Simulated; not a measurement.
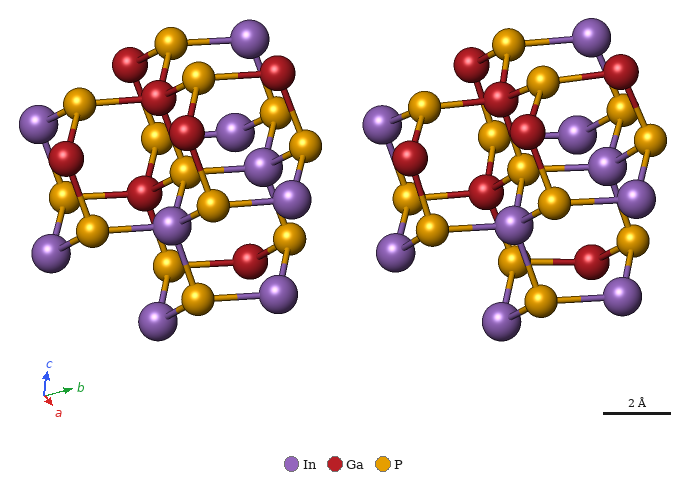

Two geometries of solid In24Ga40P64 (a generated structure, set up in P1), drawn at one scale. One is the start of a relaxation, the other its converged end. A ball-and-stick model of the atoms within 5.0 Å of the atom that moves most (axes of the cell of the calculation), seen slightly off an axis.

Theory: DFT, PBEsol, PAW, plane waves. (plane-wave cutoff 420 eV; k-point mesh 1 × 1 × 1; mesh shifted by (0.5, 0.5, 0.5); no spin polarisation; cell relaxed at fixed shape; force threshold 0.03 eV/Å; at most 80 steps)

Q: Which geometry has the lower energy?

A: The right one is the relaxed one. The atom that moves furthest relative to the cell is a P atom (0.21 Å along [−2 −3 2]). By element the largest moves are P 0.21 Å, Ga 0.13 Å, In 0.13 Å. Cell: a = b = c 15.855 → 15.843 Å (−0.1 %). Volume −0.2 %. Some distances before and after: In–P 2.360 → 2.533 Å, In–P 2.363 → 2.511 Å, In–P 2.376 → 2.521 Å, In–P 2.387 → 2.530 Å. Bond angles that change, for instance: In–P–In 111.9° → 105.1°, Ga–P–Ga 107.8° → 114.5°, P–In–P 109.0° → 113.9°. The space group stays P1 (No. 1). The energy falls by 59.8 meV per atom in 5 geometry steps. Largest force component: 2.4 eV/Å at the start, 0.01 eV/Å at the end. Pressure: 1.06 GPa at the start and −0.01 GPa at the end.

Time and hardware: the run behind this (128 atoms in its input) took 8.5 s (wall time) on one NVIDIA GB200 GPU, with 8 threads of Arm Neoverse V2. The command was `dft run in.yaml --threads 8 --pin off --max-ram 118750MiB --runs-dir r --events-out ev --progress --plain --backend cuda --devices 0, --max-vram 170GiB`. The host was shared, so the time is rough. The program was a development build.
